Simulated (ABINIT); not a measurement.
# CuO (P-6m2) in ABINIT: reference runs

Aim: a first look at CuO with PBE, on the cell as given and on a disturbed one.

All numbers are computed with ABINIT 10.8.3 (patched build); they aren't measurements. Logs are shortened: lines on timing, memory, paths and dates and some standing lists are left out, and cuts for length are marked. The log counts tension as positive stress, the text compression.

### Step 1. The structure

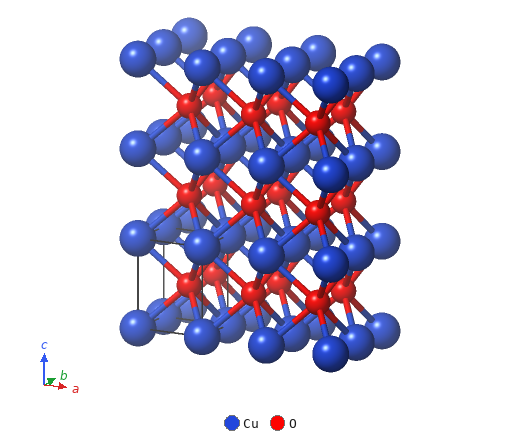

The structure, seen slightly off an axis (copper blue, oxygen red).

Measurements of this composition are mostly on another form, of space group No. 15.

### Step 2. Single point, PBE

The input, run.abi:

```
# Pseudopotentials
pp_dirpath "./"
pseudos "Cu.GGA_PBE-JTH.xml, O.GGA_PBE-JTH.xml"

# Structure
acell 3*1.0 Angstrom
rprim
     2.8363251100     0.0000000000     0.0000000000
    -1.4181625500     2.4563296000     0.0000000000
     0.0000000000     0.0000000000     2.7681127800
ntypat 2
znucl 29 8
natom 2
typat 1 2
xred
     0.0000000000     0.0000000000     0.0000000000
     0.6666666667     0.3333333333     0.5000000000

# Plane-wave basis
ecut 26.0
pawecutdg 48.0
pawxcdev 0

# k points
kptopt 1
ngkpt 11 11 10
nshiftk 1
shiftk 0.0 0.0 0.0

# Exchange and correlation
ixc 11

# Bands and occupations
nband 17
occopt 3
tsmear 0.05 eV

# SCF cycle
nstep 100
tolvrs 1.0e-9

# Output
iomode 3
prtwf 0
prteig 0
prtebands 0
enunit 2
prtden 1
prtvha 1
prtvclmb 1
prtpot 1
```

Potentials or basis: JTH PAW PBE v2.0.

Launch:

```console
mpirun --bind-to none -np 4 abinit run.abi > log 2>&1
```

run.abo:

```text
.Version 10.8.3 of ABINIT
 Symmetries : space group P-6 m 2 (#187); Bravais hP (primitive hexag.)
================================================================================
 Values of the parameters that define the memory need of the present run
     intxc =       0    ionmov =       0      iscf =      17    lmnmax =      18
     lnmax =       6     mgfft =      27  mpssoang =       3    mqgrid =    3001
     natom =       2  nloc_mem =       2    nspden =       1   nspinor =       1
    nsppol =       1      nsym =      12    n1xccc =       1    ntypat =       2
    occopt =       3   xclevel =       2
       mpw =         838          nfft =       19683          nkpt =          96
Pmy_natom=         1
 PAW method is used; the additional fine FFT grid is defined by:
   mgfftf=        36    nfftf =     46656
================================================================================
================================================================================

--------------------------------------------------------------------------------
------------- Echo of variables that govern the present computation ------------
--------------------------------------------------------------------------------
 -outvars: echo values of preprocessed input variables --------
            acell      1.8897261259E+00  1.8897261259E+00  1.8897261259E+00 Bohr
              amu      6.35460000E+01  1.59994000E+01
             ecut      2.60000000E+01 Hartree
           enunit           2
                       outvar_i_n : Printing only first  50 k-points.
              ixc          11
                       outvar_i_n : Printing only first  50 k-points.
         kptrlatt       11    0    0      0   11    0      0    0   10
          kptrlen      5.23097504E+01
            natom           2
            nband          17
            ngfft          27      27      27
          ngfftdg          36      36      36
             nkpt          96
            nstep         100
             nsym          12
           ntypat           2
                       prtocc : prtvol=0, do not print more k-points.
           occopt           3
        pawecutdg      4.80000000E+01 Hartree
         pawxcdev           0
        prtebands           0
           prteig           0
           prtpot           1
         prtvclmb           1
           prtvha           1
            prtwf           0
            rprim      2.8363251100E+00  0.0000000000E+00  0.0000000000E+00
                      -1.4181625500E+00  2.4563296000E+00  0.0000000000E+00
                       0.0000000000E+00  0.0000000000E+00  2.7681127800E+00
          spgroup         187
           tolvrs      1.00000000E-09
           tsmear      1.83746611E-03 Hartree
            typat      1  2
           useylm           1
                       outvars : Printing only first  50 k-points.
           xangst      0.0000000000E+00  0.0000000000E+00  0.0000000000E+00
                       1.4181625567E+00  8.1877653333E-01  1.3840563900E+00
            xcart      0.0000000000E+00  0.0000000000E+00  0.0000000000E+00
                       2.6799388341E+00  1.5472634063E+00  2.6154875199E+00
             xred      0.0000000000E+00  0.0000000000E+00  0.0000000000E+00
                       6.6666666667E-01  3.3333333333E-01  5.0000000000E-01
            znucl       29.00000    8.00000

================================================================================

 chkinp: Checking input parameters for consistency.

================================================================================
== DATASET  1 ==================================================================

--- !DatasetInfo
iteration_state: {dtset: 1, }
dimensions: {natom: 2, nkpt: 96, mband: 17, nsppol: 1, nspinor: 1, nspden: 1, mpw: 838, }
cutoff_energies: {ecut:  26.0, pawecutdg:  48.0, }
electrons: {nelect:   2.50000000E+01, charge:   0.00000000E+00, occopt:   3.00000000E+00, tsmear:   1.83746611E-03, }
meta: {optdriver: 0, ionmov: 0, optcell: 0, iscf: 17, paral_kgb: 0, }
...

 Exchange-correlation functional for the present dataset will be:
  GGA: Perdew-Burke-Ernzerhof functional - ixc=11
  J.P.Perdew, K.Burke, M.Ernzerhof, PRL 77, 3865 (1996)

 Real(R)+Recip(G) space primitive vectors, cartesian coordinates (Bohr,Bohr^-1):
 R(1)=  5.3598777  0.0000000  0.0000000  G(1)=  0.1865714  0.1077171  0.0000000
 R(2)= -2.6799388  4.6417902  0.0000000  G(2)=  0.0000000  0.2154341  0.0000000
 R(3)=  0.0000000  0.0000000  5.2309750  G(3)=  0.0000000  0.0000000  0.1911689
 Unit cell volume ucvol=  1.3014367E+02 bohr^3
 Angles (23,13,12)=  9.00000000E+01  9.00000000E+01  1.20000000E+02 degrees

 Coarse grid specifications (used for wave-functions):

 getcut: wavevector=  0.0000  0.0000  0.0000  ngfft=  27  27  27
         ecut(hartree)=     26.000   => boxcut(ratio)=   2.11541

 Fine grid specifications (used for densities):

 getcut: wavevector=  0.0000  0.0000  0.0000  ngfft=  36  36  36
         ecut(hartree)=     48.000   => boxcut(ratio)=   2.15358

--- Pseudopotential description ------------------------------------------------
- pspini: atom type   1  psp file is ./Cu.GGA_PBE-JTH.xml
 Pseudopotential format is: paw10
 basis_size (lnmax)=  6 (lmn_size= 18), orbitals=   0   0   1   1   2   2
 Spheres core radius: rc_sph= 2.00090475
 Shapefunction is SIN type: shapef(r)=[sin(pi*r/rshp)/(pi*r/rshp)]**2
 Radius for shape functions =  1.80603571
 Compensation charge density is not taken into account in XC energy/potential

- pspini: atom type   2  psp file is ./O.GGA_PBE-JTH.xml
 Pseudopotential format is: paw10
 basis_size (lnmax)=  4 (lmn_size=  8), orbitals=   0   0   1   1
 Spheres core radius: rc_sph= 1.41465230
 Shapefunction is SIN type: shapef(r)=[sin(pi*r/rshp)/(pi*r/rshp)]**2
 Radius for shape functions =  1.20231231
 Compensation charge density is not taken into account in XC energy/potential

   1.04508689E+03                                ecore*ucvol(ha*bohr**3)
--------------------------------------------------------------------------------

[... 7 lines left out ...]

     iter   Etot(hartree)      deltaE(h)  residm     nres2
 ETOT  1  -209.61046500200    -2.096E+02 5.434E+01 1.632E+01
 ETOT  2  -214.14646403256    -4.536E+00 1.494E-01 4.079E+01
 ETOT  3  -214.05631542518     9.015E-02 1.355E-01 3.222E+00
 ETOT  4  -214.05639828405    -8.286E-05 4.857E-01 1.552E+00
 ETOT  5  -214.05214318638     4.255E-03 1.406E-02 4.432E-01
 ETOT  6  -214.05108223807     1.061E-03 3.545E-03 3.580E-02
 ETOT  7  -214.05112180400    -3.957E-05 2.174E-03 8.179E-03
 ETOT  8  -214.05110113759     2.067E-05 1.426E-03 3.275E-04
 ETOT  9  -214.05110191051    -7.729E-07 1.017E-03 1.049E-05
 ETOT 10  -214.05110191753    -7.023E-09 9.647E-04 1.630E-05
 ETOT 11  -214.05110188372     3.381E-08 3.892E-04 7.512E-07
 ETOT 12  -214.05110188220     1.522E-09 5.197E-04 6.841E-08
 ETOT 13  -214.05110188227    -6.662E-11 2.878E-04 1.714E-08
 ETOT 14  -214.05110188226     1.052E-11 2.431E-04 2.215E-09
 ETOT 15  -214.05110188225     2.302E-12 1.811E-04 5.399E-11

 At SCF step   15       nres2   =  5.40E-11 < tolvrs=  1.00E-09 =>converged.

 Cartesian components of stress tensor (hartree/bohr^3)
  sigma(1 1)= -8.78696129E-05  sigma(3 2)=  0.00000000E+00
  sigma(2 2)= -8.78696805E-05  sigma(3 1)=  0.00000000E+00
  sigma(3 3)=  2.56615054E-04  sigma(2 1)= -1.25421158E-10

--- !ResultsGS
iteration_state: {dtset: 1, }
comment   : Summary of ground state results
lattice_vectors:
- [  5.3598777,   0.0000000,   0.0000000, ]
- [ -2.6799388,   4.6417902,   0.0000000, ]
- [  0.0000000,   0.0000000,   5.2309750, ]
lattice_lengths: [   5.35988,    5.35988,    5.23098, ]
lattice_angles: [ 90.000,  90.000, 120.000, ] # degrees, (23, 13, 12)
lattice_volume:   1.3014367E+02
convergence: {deltae:  2.302E-12, res2:  5.399E-11, residm:  1.811E-04, diffor: null, }
etotal    :  -2.14051102E+02
entropy   :   0.00000000E+00
fermie    :   2.10816956E-01
cartesian_stress_tensor: # hartree/bohr^3
- [ -8.78696129E-05,  -1.25421158E-10,   0.00000000E+00, ]
- [ -1.25421158E-10,  -8.78696805E-05,   0.00000000E+00, ]
- [  0.00000000E+00,   0.00000000E+00,   2.56615054E-04, ]
pressure_GPa:  -7.9315E-01
xred      :
- [  0.0000E+00,   0.0000E+00,   0.0000E+00, Cu]
- [  6.6667E-01,   3.3333E-01,   5.0000E-01,  O]
cartesian_forces: # hartree/bohr
- [  2.57213773E-26,  -2.97004882E-26,  -0.00000000E+00, ]
- [ -2.57213773E-26,   2.97004882E-26,  -0.00000000E+00, ]
force_length_stats: {min:   3.92900528E-26, max:   3.92900528E-26, mean:   3.92900528E-26, }
...

 Integrated electronic density in atomic spheres:
 ------------------------------------------------
 Atom  Sphere_radius  Integrated_density
    1        2.00090         17.23968994
    2        1.41465          4.45916740

================================================================================

 ----iterations are completed or convergence reached----

 Mean square residual over all n,k,spin=   45.461E-08; max=  18.114E-05
 reduced coordinates (array xred) for    2 atoms
       0.000000000000      0.000000000000      0.000000000000
       0.666666666667      0.333333333333      0.500000000000
 rms dE/dt=  1.6885E-25; max dE/dt=  1.3786E-25; dE/dt below (all hartree)
    1      -0.000000000000      0.000000000000      0.000000000000
    2       0.000000000000     -0.000000000000      0.000000000000

 cartesian coordinates (angstrom) at end:
    1      0.00000000000000     0.00000000000000     0.00000000000000
    2      1.41816255666667     0.81877653333333     1.38405639000000

 cartesian forces (hartree/bohr) at end:
    1      0.00000000000000    -0.00000000000000    -0.00000000000000
    2     -0.00000000000000     0.00000000000000    -0.00000000000000
 frms,max,avg= 2.2684123E-26 2.9700488E-26   0.000E+00  0.000E+00  0.000E+00 h/b

 cartesian forces (eV/Angstrom) at end:
    1      0.00000000000000    -0.00000000000000    -0.00000000000000
    2     -0.00000000000000     0.00000000000000    -0.00000000000000
 frms,max,avg= 1.1664645E-24 1.5272605E-24   0.000E+00  0.000E+00  0.000E+00 e/A
 length scales=  1.889726125908  1.889726125908  1.889726125908 bohr
              =  1.000000000000  1.000000000000  1.000000000000 angstroms
 Fermi (or HOMO) energy (hartree) =   0.21082   Average Vxc (hartree)=  -0.43580
 Eigenvalues (hartree) for nkpt=  96  k points:
 kpt#   1, nband= 17, wtk=  0.00083, kpt=  0.0000  0.0000  0.0000 (reduced coord)
  -3.90872   -2.34739   -2.33946   -2.33946   -0.49669    0.07946    0.07946    0.09321
   0.11415    0.14751    0.14751    0.20571    0.20571    0.24934    0.76772    0.82180
   0.82180
      occupation numbers for kpt#   1
   2.00000    2.00000    2.00000    2.00000    2.00000    2.00000    2.00000    2.00000
   2.00000    2.00000    2.00000    1.88280    1.88280    0.00000    0.00000    0.00000
   0.00000
 prteigrs : prtvol=0 or 1, do not print more k-points.

 Fermi (or HOMO) energy (eV) =   5.73662   Average Vxc (eV)= -11.85859
 Eigenvalues (   eV  ) for nkpt=  96  k points:
 kpt#   1, nband= 17, wtk=  0.00083, kpt=  0.0000  0.0000  0.0000 (reduced coord)
-106.36175  -63.87579  -63.65984  -63.65984  -13.51554    2.16215    2.16215    2.53634
   3.10624    4.01401    4.01401    5.59779    5.59779    6.78499   20.89080   22.36221
  22.36221
 prteigrs : prtvol=0 or 1, do not print more k-points.

--- !EnergyTerms
iteration_state     : {dtset: 1, }
comment             : Components of total free energy in Hartree
kinetic             :  1.84010729147732E+01
hartree             :  4.93231211073482E+01
xc                  : -5.62558159277168E+00
Ewald energy        : -1.27955195374669E+02
psp_core            :  8.03025552009078E+00
local_psp           : -1.25202233565014E+02
PAW spherical_terms : -3.10216685423826E+01
internal            : -2.14050229532625E+02
'-kT*entropy'       : -8.70690719100232E-04
total_energy        : -2.14051100223344E+02
total_energy_eV     : -5.82462716455461E+03
...

--- !EnergyTermsDC
iteration_state     : {dtset: 1, }
comment             : '"Double-counting" decomposition of free energy'
band_energy         : -2.11452744861666E+01
Ewald energy        : -1.27955195374669E+02
psp_core            :  8.03025552009078E+00
xc_dc               : -4.76634639064401E+01
PAW spherical_terms : -2.53165529443489E+01
internal            : -2.14050231191534E+02
'-kT*entropy'       : -8.70690719100232E-04
total_energy_dc     : -2.14051101882253E+02
total_energy_dc_eV  : -5.82462720969582E+03
...

--- !EnergyTermsWithPAWCore
iteration_state     : {dtset: 1, }
comment             : 'Components of total free energy, including PAW core contributions'
Total energy        : -1.73018639721102E+03
Total energy DC     : -1.73018639886993E+03
Total energy (eV)   : -4.70807703320515E+04
Total energy DC (eV): -4.70807703771927E+04
...

 Cartesian components of stress tensor (hartree/bohr^3)
  sigma(1 1)= -8.78696129E-05  sigma(3 2)=  0.00000000E+00
  sigma(2 2)= -8.78696805E-05  sigma(3 1)=  0.00000000E+00
  sigma(3 3)=  2.56615054E-04  sigma(2 1)= -1.25421158E-10

-Cartesian components of stress tensor (GPa)         [Pressure= -7.9315E-01 GPa]
- sigma(1 1)= -2.58521327E+00  sigma(3 2)=  0.00000000E+00
- sigma(2 2)= -2.58521526E+00  sigma(3 1)=  0.00000000E+00
- sigma(3 3)=  7.54987555E+00  sigma(2 1)= -3.69001788E-06

== END DATASET(S) ==============================================================
================================================================================

 -outvars: echo values of variables after computation  --------
            acell      1.8897261259E+00  1.8897261259E+00  1.8897261259E+00 Bohr
           etotal     -2.1405110188E+02
            fcart      2.5721377263E-26 -2.9700488209E-26 -0.0000000000E+00
                      -2.5721377263E-26  2.9700488209E-26 -0.0000000000E+00
            rprim      2.8363251100E+00  0.0000000000E+00  0.0000000000E+00
                      -1.4181625500E+00  2.4563296000E+00  0.0000000000E+00
                       0.0000000000E+00  0.0000000000E+00  2.7681127800E+00
           strten     -8.7869612897E-05 -8.7869680539E-05  2.5661505408E-04
                       0.0000000000E+00  0.0000000000E+00 -1.2542115844E-10
           xangst      0.0000000000E+00  0.0000000000E+00  0.0000000000E+00
                       1.4181625567E+00  8.1877653333E-01  1.3840563900E+00
             xred      0.0000000000E+00  0.0000000000E+00  0.0000000000E+00
                       6.6666666667E-01  3.3333333333E-01  5.0000000000E-01
 Calculation completed.
```

It took 13 s on 4 MPI ranks of Arm Neoverse V2, shared host; peak memory 0.4 GiB.

What came out:

| Property | Result |
| --- | --- |
| Free energy | -5824.6272 eV |
| Pressure | -0.8 GPa |
| Band gap on the k mesh | none (metal or under the smearing width) |
| Valence electrons inside the program's atomic spheres | Cu 17.24; O 4.46 |

Stress tensor (GPa, compression positive):
```
 2.59  0.00  0.00
 0.00  2.59  0.00
 0.00  0.00 -7.55
```

Levels at points of the mesh, in eV from the Fermi level:
```csv
k point,band 11,band 12,band 13,band 14,band 15,band 16
"(0.00, 0.00, 0.00)",-1.72,-0.14,-0.14,1.05,15.15,16.63
"(0.00, 0.00, 0.50)",-1.50,-0.18,-0.18,7.12,7.58,20.95
```

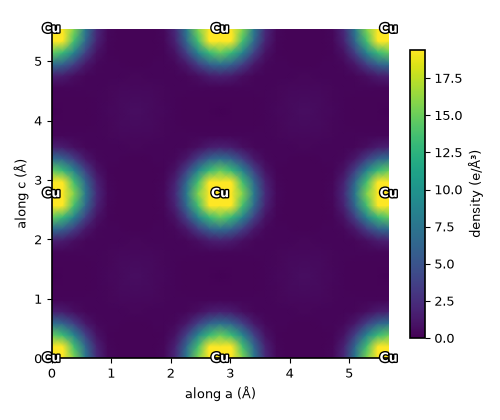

Electron density as the program wrote it (valence pseudo-density with compensation charges) in the ac plane at y = 0.000 (fractional), which holds Cu.

Caveat: an odd number of electrons without spin polarisation forces a metal; a magnetic or distorted state may lie lower; the run has no spin polarisation, though such a crystal can be magnetic; semilocal functionals often make such compounds metallic where correlation or magnetic order opens a gap, which also shifts bond lengths. With open d or f shells a metallic result of PBE can be an artefact of self-interaction; +U or a hybrid may open a gap.

(Part 1 of 2 ends here.)
